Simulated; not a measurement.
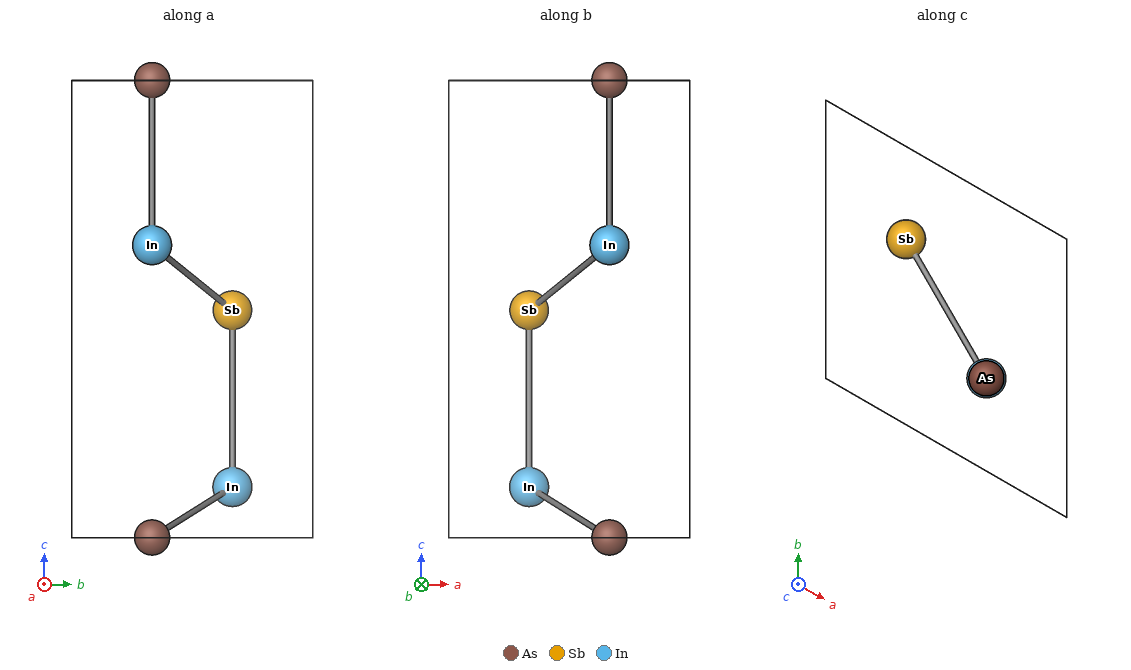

View along the a axis, along the b axis and along the c axis, drawn as a ball-and-stick model. One conventional unit cell is outlined, and atoms on its boundary appear in each equivalent place.

Lattice parameters: a = 4.5275 Å, b = 4.5275 Å, c = 7.4432 Å, α = 90.000°, β = 90.000°, γ = 120.000°.

> Put the structure into a CIF with its space group and independent sites, with free fractional coordinates to two decimals.

```cif
data_structure
_symmetry_space_group_name_H-M 'P 3 m 1'
_symmetry_Int_Tables_number 156
_cell_length_a 4.5275
_cell_length_b 4.5275
_cell_length_c 7.4432
_cell_angle_alpha 90.000
_cell_angle_beta 90.000
_cell_angle_gamma 120.000
_cell_volume 132.13
loop_
_atom_site_label
_atom_site_type_symbol
_atom_site_symmetry_multiplicity
_atom_site_Wyckoff_symbol
_atom_site_fract_x
_atom_site_fract_y
_atom_site_fract_z
_atom_site_occupancy
As1 As 1 c 0.6667 0.3333 0.00 1
Sb1 Sb 1 b 0.3333 0.6667 0.50 1
In1 In 1 c 0.6667 0.3333 0.64 1
In2 In 1 b 0.3333 0.6667 0.11 1
```

The structure comes from a structure type filled with these elements by a generator (whether the compound takes this form wasn't checked). The geometry was optimised with the program, DFT, PBE, plane waves, PAW.

Time and hardware: the PBE relaxation behind this (4 atoms in its input) took 53 s of wall time on 2 threads (processor not recorded). The program was a development build.
